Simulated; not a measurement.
## C: single-point calculation

- system: C (slab, 6 atoms in the cell)
- method: DFT, PBE, all-electron LAPW, scalar-relativistic, no spin polarisation

Figures and captions count atoms from 1; the log counts them from 0 in places.

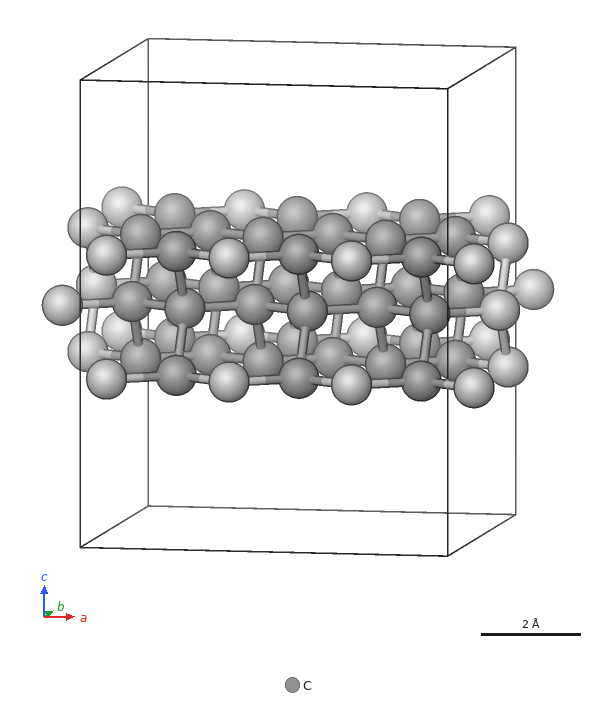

Figure 1. The structure as given in the input (ball-and-stick view of the 3 × 2 repeat of the cell, with the vacuum cut short, seen slightly off an axis; neighbours outside the cell are drawn fainter).

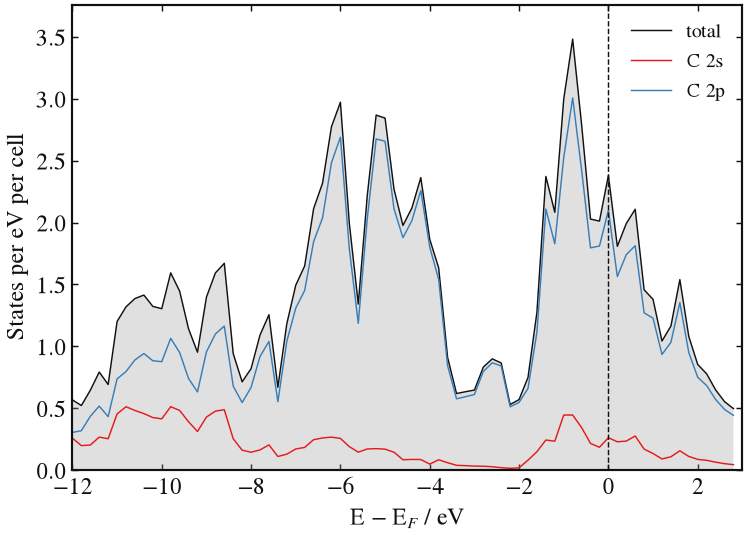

Figure 2. Density of states (projected on atomic shells), with energies from the Fermi level. There are states at the Fermi level: a metal at this level of theory.

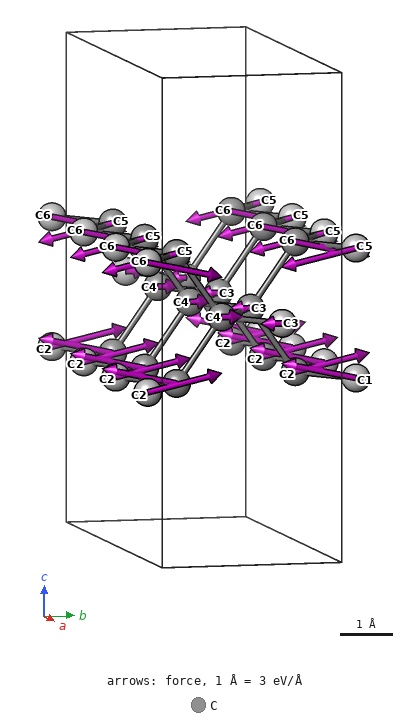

Figure 3. Forces on the atoms as pink arrows (ball-and-stick view of the 3 × 1 repeat of the cell, with the vacuum cut short, seen slightly off an axis; neighbours outside the cell are drawn fainter; atoms are numbered from 1 in the order of the input). The largest act on C1, C2, C5, C6 (4.60 eV/Å). The geometry is not a stationary point of this energy.

These pictures come from the run below.

**Input**
```yaml
crystal:
  lattice:
    - [2.5255274271, 0.0, 0.0]
    - [0.0, 3.5716351395, 0.0]
    - [0.0, 0.0, 18.5255]
  atoms:
    - { symbol: C, position: [0.75, 0.125, 0.4318364571] }
    - { symbol: C, position: [0.25, 0.875, 0.4318364571] }
    - { symbol: C, position: [0.25, 0.625, 0.5] }
    - { symbol: C, position: [0.75, 0.375, 0.5] }
    - { symbol: C, position: [0.75, 0.125, 0.5681635429] }
    - { symbol: C, position: [0.25, 0.875, 0.5681635429] }
kpoints:
  mp_grid: { grid: [12, 8, 1] }
scf:
  occupations: { method: fermi_dirac, width: 0.02 }
hamiltonian:
  xc: pbe
  pseudopotentials: { kind: all_electron, lapw: { basis_error: 0.001 } }
output:
  forces: true
  stress: true
  eigenvalues: true
  populations: true
  dos: { projected: true, de: 0.2, e_range: [-14, 8] }
efield:
  axis: 3
  amplitude: 0
  dipole_correction: true
```

Launch command:
```bash
dft run input.yaml --threads 2 --pin off --max-ram 4096MiB --backend cpu --events-out ev --progress --plain --runs-dir out
```

**Log**
```
C: projections on atomic orbitals take those of the free atom 1s2 2s2 2p2, of charge +0.00 (hamiltonian.pseudopotentials.projection_atoms)
LAPW: plane waves up to 10.843 Å⁻¹, error target 1.0e-3 eV per atom; small_component_spin mean_spin; C in spheres of 0.773 Å, 6 of its electrons in bands, Dirac shells [] (how accurate: hamiltonian.pseudopotentials.lapw.basis_error, Limitations)
Engine: dft, aarch64-unknown-linux-gnu
Pseudopotentials: kind: all_electron
Pseudopotential: C, LAPW, valence charge 6, lapw/all_electron/scalar/gaussian/C, Koelling and Harmon's equation, gaussian nucleus
Functional definition: PBE
  parameter kappa = 0.804
  parameter beta = 0.06672455060314922
  exchange = pbe_x(kappa = kappa, mu = beta*pi^2/3)
  correlation = pbe_c(beta = beta)
Crystal: 6 atoms, lattice volume = 167.105 Å³
Basis set: ecut = 447.9350445175539 eV, 3615 PW (Γ), exchange–correlation at level 2
Bands: 24, of which v1, the nominal top of the filled ones, is band 18 counted from 1 (17 counted from 0)
Symmetry: 4 space group operations
k-points: 35 of 96
Non-local potential: C, projectors of the file, none
Initial density: superposition of atomic densities (neutral atoms: chi_scale 0, normalization atom)
Initial wavefunctions: plane waves of lowest kinetic energy (no species holds an atomic orbital)
Functional: x = pbe(κ = 0.804, μ = 0.2195149727645171), c = pbe(β = 0.06672455060314922)
iter 1 solved again at ethr=1.10e-2 eV; its pass at ethr=1.00e-1 eV (dr2=3.95e0 eV) is discarded
SCF iter   1: F=—  HF=-6214.919380 eV  |F-HF|=—  |Δ(HF+E_count)|=         —  Δρ=5.20e-2  dr2=4.00e0  ethr=1.10e-2  p=-0.000 e·Å  D=-2.70e-14 V/Å  ΔV_dip=0.00 eV  dr2_dipole=2.65e-12  V_vac-E_F(+/−)=8.48/8.48 eV  ⟨swp⟩=3.4  Hψ=5758  notcnv=0
efield: sawtooth ramp at fractional position 0.9500 (placed from the atoms, in the widest stretch of the axis that holds none; the zero of the levels goes with the place), width 0.1000; the density the first Hamiltonian is built on has a dipole p = -0.000 e·Å; the dipole correction subtracts the counter field D = -2.08e-15 V/Å, which shifts the + side's vacuum level by +0.00 eV against the − side's; the planar-averaged density in the ramp window peaks in size at 1.3e-7 e/Å³
preconditioner: auto → LDOS  [metal: Δε(μ)=0.058 eV  Ē_g=14.136 eV  σ=0.020 eV  W_gap=0.46  n_scr=26 (ndim 8)  ℏωp=14.1 eV  f_vac=0.677  D(μ)=2.55/eV (n_scr^D=8)  β→1.0]
iter 2 solved again at ethr=4.02e-4 eV; its pass at ethr=1.10e-2 eV (dr2=1.45e-1 eV) is discarded
SCF iter   2: F=—  HF=-6213.410357 eV  |F-HF|=—  |Δ(HF+E_count)|=    1.51e0  Δρ=1.23e-2  dr2=1.45e-1  ethr=4.02e-4  p=0.000 e·Å  D=8.65e-7 V/Å  ΔV_dip=-0.00 eV  dr2_dipole=3.26e-12  V_vac-E_F(+/−)=6.65/6.65 eV  ⟨swp⟩=3.3  Hψ=4641  notcnv=0  defer=8
SCF iter   3: F=—  HF=-6213.440611 eV  |F-HF|=—  |Δ(HF+E_count)|=         —  Δρ=3.11e-3  dr2=2.17e-2  ethr=4.02e-4  p=0.000 e·Å  D=1.63e-7 V/Å  ΔV_dip=-0.00 eV  dr2_dipole=4.33e-12  V_vac-E_F(+/−)=6.30/6.30 eV  ⟨swp⟩=3.8  Hψ=2698  notcnv=0
the basis was enlarged: its passes take 299.4 KiB over the memory plan, 2 of 2 planned eigensolver slots
SCF iter   4: F=—  HF=-6213.438388 eV  |F-HF|=—  |Δ(HF+E_count)|=   2.22e-3  Δρ=1.21e-3  dr2=2.48e-3  ethr=6.02e-5  p=0.000 e·Å  D=7.11e-8 V/Å  ΔV_dip=-0.00 eV  dr2_dipole=2.55e-14  V_vac-E_F(+/−)=6.10/6.10 eV  ⟨swp⟩=4.1  Hψ=2782  notcnv=0  defer=1
SCF iter   5: F=—  HF=-6213.438127 eV  |F-HF|=—  |Δ(HF+E_count)|=   2.61e-4  Δρ=3.60e-4  dr2=2.32e-4  ethr=6.89e-6  p=-0.000 e·Å  D=-1.32e-8 V/Å  ΔV_dip=0.00 eV  dr2_dipole=2.02e-15  V_vac-E_F(+/−)=6.02/6.02 eV  ⟨swp⟩=3.3  Hψ=2574  notcnv=0  defer=3
SCF iter   6: F=—  HF=-6213.438131 eV  |F-HF|=—  |Δ(HF+E_count)|=   3.57e-6  Δρ=6.54e-5  dr2=1.14e-5  ethr=6.45e-7  p=-0.000 e·Å  D=-1.68e-8 V/Å  ΔV_dip=0.00 eV  dr2_dipole=5.52e-16  V_vac-E_F(+/−)=6.00/6.00 eV  ⟨swp⟩=3.4  Hψ=2467  notcnv=0
SCF iter   7: F=—  HF=-6213.438132 eV  |F-HF|=—  |Δ(HF+E_count)|=   1.23e-6  Δρ=1.14e-5  dr2=3.22e-7  ethr=3.15e-8  p=-0.000 e·Å  D=-1.02e-8 V/Å  ΔV_dip=0.00 eV  dr2_dipole=4.57e-15  V_vac-E_F(+/−)=6.00/6.00 eV  ⟨swp⟩=3.0  Hψ=2143  notcnv=0
SCF iter   8: F=-6213.438132 eV  HF=-6213.438132 eV  |F-HF|=2.14e-8  |Δ(HF+E_count)|=   2.74e-7  Δρ=2.12e-6  dr2=1.53e-8  ethr=8.95e-10  p=0.000 e·Å  D=6.85e-10 V/Å  ΔV_dip=-0.00 eV  dr2_dipole=1.24e-15  V_vac-E_F(+/−)=6.00/6.00 eV  ⟨swp⟩=3.0  Hψ=2346  notcnv=0
SCF 1 converged in 8 iterations: F = -6213.438132 eV  dr2 = 1.53e-8
SCF converged after 8 iterations
Free energy (F): -6213.438132 eV
Harris-Foulkes:  -6213.438132 eV  (|F-HF|=2.14e-8)
Internal energy: -6213.433553 eV  (E = F + TS)
E sigma→0 (E₀):  -6213.435843 eV
Entropy (-TS):   -0.004579 eV (-0.763 meV/atom)
Fermi energy:    -2.037364 eV
Dipole field:    D = 0.000000 V/Å  (p = 0.000000 e·Å, saw-weighted, corrected)
Work function:   Φ+ = 6.0009 eV   Φ− = 6.0009 eV
Levels:          The Fermi level and band energies are counted from a zero that moves with the ramp; work functions are not
--- Per-component energies (eV) ---
  E_band       = -3454.385915
  E_kinetic    = 6175.790408
  E_xc         = -874.771043
  E_efield     = 0.000000  (sawtooth field / dipole correction)
  E_electrostatic = -11514.452919  (all electrons and nuclei)
  E_smearing   = -0.004579  (= −TS)
  E_closure    = 0.000000  (closes the sum)
  E_atoms      = -6165.796942  (free atoms, spherical and without spin; not in F)
  Σ components = -6213.438132   (vs F -6213.438132, Δ=0.00e0)
  Basis errors (estimates in eV, not in F): energy 6.4e-4 per atom: plane waves 6.1e-4 (4.0e-4 summed), levels above the bands 3.3e-154, relativity 1.5e-8, radial functions 2.5e-5, core shells 0.0e0; eigenvalues (radial functions only) 1.4e-6; not estimated: angular momenta, meshes, grids; target (lapw.basis_error) 1.0e-3; muffin-tin radii C 0.773 Å
--- Forces (eV/Å), atoms counted from 1 ---
  atom   1  C      0.00000000    -4.48942318     0.99856709
  atom   2  C      0.00000000     4.48942318     0.99856709
  atom   3  C      0.00000000    -1.34303890    -0.00000000
  atom   4  C      0.00000000     1.34303890    -0.00000000
  atom   5  C      0.00000000    -4.48942327    -0.99856736
  atom   6  C      0.00000000     4.48942327    -0.99856736
  max |Σ_I F_I| component: 5.46e-7 eV/Å
--- Stress (GPa, compression-positive) ---
       -4.321461       0.000000       0.000000
        0.000000      -6.028102       0.000000
        0.000000       0.000000      -4.836813
  P = ⅓ Tr σ = -5.0621 GPa (-50.621 kbar)
--- Band table (eV; the first three rows and the last of 35) ---
  k-point 0: bands = ["-268.4242", "-268.4184", "-267.9870", "-267.9870", "-267.9813", "-267.9813", "-21.8029", "-17.7300", "-14.5866", "-13.1713", "-8.9141", "-8.7383", "-8.6421", "-7.1128", "-4.3893", "-4.3075", "-2.5297", "-1.8393", "-1.6177", "1.4967", "3.3275", "3.6550", "4.1464", "4.4189"]
  k-point 1: bands = ["-268.4242", "-268.4184", "-267.9870", "-267.9870", "-267.9813", "-267.9813", "-21.6638", "-17.6374", "-15.6000", "-12.3461", "-10.1490", "-8.4063", "-7.6042", "-6.9936", "-4.3671", "-3.9262", "-2.8091", "-2.7511", "-0.9878", "1.0551", "3.4724", "3.8528", "4.2255", "4.6469"]
  k-point 2: bands = ["-268.4242", "-268.4184", "-267.9870", "-267.9870", "-267.9813", "-267.9813", "-21.2483", "-17.3865", "-17.0665", "-11.4374", "-11.4303", "-7.5645", "-6.7930", "-6.6430", "-4.3124", "-3.6109", "-3.5078", "-2.9693", "-0.8990", "0.1496", "3.8554", "4.4039", "4.5644", "5.2500"]
  k-point 34: bands = ["-268.4213", "-268.4213", "-267.9841", "-267.9841", "-267.9841", "-267.9841", "-16.2122", "-16.2122", "-14.0422", "-14.0422", "-12.9280", "-12.9280", "-8.5377", "-8.5377", "-6.9237", "-6.9237", "-2.5034", "-2.5034", "-1.1831", "-1.1831", "7.6131", "7.6131", "7.7150", "7.7150"]
--- Löwdin populations: 6 sites ---
  site symbol       q [e]
     0      C      5.9840
     1      C      5.9840
     2      C      5.9350
     3      C      5.9350
     4      C      5.9840
     5      C      5.9840
  spilling = 0.005383 (of n_electrons = 36.000000)
```

**File dos.tsv**
```
# E-E_F[eV]	g_bin_mean(E)[states/eV]	N(E)
# format = dft-dos/2
# fermi_ev = -2.037364
# fermi_mp_grid = 12 8 1
# fermi_mp_shift = 0 0 0
# tetrahedron_fermi_ev = -2.066213
# g_bin_mean(E): the states in a bin one row spacing wide, centred on E, divided by that spacing. States that the method places at a single energy (under output.dos.method: tetrahedron, those of a tetrahedron whose four corners have one energy) are counted whole in the row whose bin holds that energy (on the edge of two bins, in the lower row). The sum of g_bin_mean over a run of rows, times the row spacing, is the number of states from half a spacing under the first of them to half a spacing over the last (a plain sum, not the trapezoid rule).
-14.000000	1.085258e0	1.629097e1
-13.800000	1.448857e0	1.654318e1
-13.600000	7.354691e-1	1.677865e1
-13.400000	5.016996e-1	1.688474e1
-13.200000	5.282078e-1	1.698794e1
-13.000000	5.535127e-1	1.709561e1
-12.800000	6.641183e-1	1.721061e1
-12.600000	1.152930e0	1.742227e1
-12.400000	5.487607e-1	1.757326e1
-12.200000	5.070441e-1	1.767383e1
-12.000000	5.675399e-1	1.778794e1
-11.800000	5.217627e-1	1.789213e1
-11.600000	6.449415e-1	1.800396e1
-11.400000	7.921308e-1	1.814527e1
-11.200000	6.916425e-1	1.830051e1
-11.000000	1.200771e0	1.848103e1
-10.800000	1.319313e0	1.874182e1
-10.600000	1.386026e0	1.901313e1
-10.400000	1.414134e0	1.929228e1
-10.200000	1.322623e0	1.956826e1
-10.000000	1.304062e0	1.982688e1
-9.800000	1.593486e0	2.011466e1
-9.600000	1.446305e0	2.043115e1
-9.400000	1.141411e0	2.068912e1
-9.200000	9.523007e-1	2.088770e1
-9.000000	1.396874e0	2.111721e1
-8.800000	1.592396e0	2.141499e1
-8.600000	1.670742e0	2.177182e1
-8.400000	9.411952e-1	2.202714e1
-8.200000	7.130757e-1	2.217848e1
-8.000000	8.201056e-1	2.232011e1
-7.800000	1.091225e0	2.253117e1
-7.600000	1.255363e0	2.278587e1
-7.400000	6.690918e-1	2.294906e1
-7.200000	1.182748e0	2.310769e1
-7.000000	1.493698e0	2.339300e1
-6.800000	1.649661e0	2.371346e1
-6.600000	2.112152e0	2.407567e1
-6.400000	2.318486e0	2.453511e1
-6.200000	2.774565e0	2.503222e1
-6.000000	2.972022e0	2.562641e1
-5.800000	1.992753e0	2.615523e1
-5.600000	1.341210e0	2.643896e1
-5.400000	2.213453e0	2.677477e1
-5.200000	2.868167e0	2.730866e1
-5.000000	2.843886e0	2.790899e1
-4.800000	2.270355e0	2.840729e1
-4.600000	1.976241e0	2.881853e1
-4.400000	2.117181e0	2.922810e1
-4.200000	2.363112e0	2.967653e1
-4.000000	1.864891e0	3.013650e1
-3.800000	1.633969e0	3.040467e1
-3.600000	9.103234e-1	3.072802e1
-3.400000	6.187672e-1	3.085771e1
-3.200000	6.331780e-1	3.098273e1
-3.000000	6.465530e-1	3.111098e1
-2.800000	8.322174e-1	3.125555e1
-2.600000	8.987003e-1	3.143150e1
-2.400000	8.656319e-1	3.161306e1
-2.200000	5.296837e-1	3.174801e1
-2.000000	5.697698e-1	3.185701e1
-1.800000	7.485518e-1	3.198867e1
-1.600000	1.276165e0	3.217238e1
-1.400000	2.372760e0	3.257521e1
-1.200000	2.082809e0	3.300103e1
-1.000000	2.997782e0	3.344230e1
-0.800000	3.482114e0	3.419705e1
-0.600000	2.792935e0	3.473562e1
-0.400000	2.028117e0	3.527090e1
-0.200000	2.011845e0	3.571134e1
0.000000	2.380909e0	3.606470e1
0.200000	1.807896e0	3.653894e1
0.400000	1.991751e0	3.691071e1
0.600000	2.107474e0	3.734262e1
0.800000	1.456698e0	3.768307e1
1.000000	1.379400e0	3.794782e1
1.200000	1.042852e0	3.821551e1
1.400000	1.163949e0	3.841354e1
1.600000	1.538789e0	3.868926e1
1.800000	1.079921e0	3.896758e1
2.000000	8.533764e-1	3.915205e1
2.200000	7.778773e-1	3.931467e1
2.400000	6.483930e-1	3.945693e1
2.600000	5.533486e-1	3.957716e1
2.800000	4.966440e-1	3.967931e1
3.000000	4.789480e-1	3.977838e1
3.200000	5.203703e-1	3.988112e1
3.400000	3.323049e-1	3.996874e1
3.600000	2.120876e-2	4.000000e1
3.800000	0.000000e0	4.000000e1
4.000000	0.000000e0	4.000000e1
4.200000	0.000000e0	4.000000e1
4.400000	0.000000e0	4.000000e1
4.600000	0.000000e0	4.000000e1
4.800000	0.000000e0	4.000000e1
5.000000	0.000000e0	4.000000e1
5.200000	0.000000e0	4.000000e1
5.400000	1.659711e-1	4.000224e1
5.600000	4.478396e-1	4.008166e1
5.800000	6.961345e-1	4.017859e1
6.000000	8.414294e-1	4.034944e1
6.200000	9.071901e-1	4.051209e1
6.400000	1.410839e0	4.073790e1
6.600000	2.095088e0	4.108191e1
6.800000	2.333502e0	4.156230e1
7.000000	2.194642e0	4.199091e1
7.200000	2.359036e0	4.245389e1
7.400000	2.358925e0	4.292596e1
7.600000	2.437743e0	4.340864e1
7.800000	2.330488e0	4.388235e1
8.000000	2.530187e0	4.435508e1
```

**File populations.tsv**
```
# site	symbol	l	j	q
# orbitals = lowdin
# n_electrons = 36.000000
# spilling = 0.005383
# projection_atom_C: 1s2 2s2 2p2
0	C	0_1S	-	1.992724
0	C	0_2S	-	1.091178
0	C	1_2P	-	2.900127
1	C	0_1S	-	1.992724
1	C	0_2S	-	1.091178
1	C	1_2P	-	2.900127
2	C	0_1S	-	1.991001
2	C	0_2S	-	0.980075
2	C	1_2P	-	2.963967
3	C	0_1S	-	1.991001
3	C	0_2S	-	0.980075
3	C	1_2P	-	2.963967
4	C	0_1S	-	1.992724
4	C	0_2S	-	1.091178
4	C	1_2P	-	2.900127
5	C	0_1S	-	1.992724
5	C	0_2S	-	1.091178
5	C	1_2P	-	2.900127
```

**Summary**

```json
{"quantity": "outcome", "value": "converged"}
{"quantity": "electrons in bands", "value": "36"}
{"quantity": "free energy", "value": "−6213.4381 eV"}
{"quantity": "Fermi energy", "value": "−2.037 eV"}
{"quantity": "electronic character", "value": "metal"}
{"quantity": "largest force (length of the vector)", "value": "4.599 eV/Å"}
{"quantity": "hardware", "value": "2 threads of Arm Neoverse V1, 24 GiB of memory available, shared host"}
{"quantity": "wall time", "value": "79 s (CPU time 2.6 min)"}
{"quantity": "peak memory", "value": "2.1 GiB"}
```
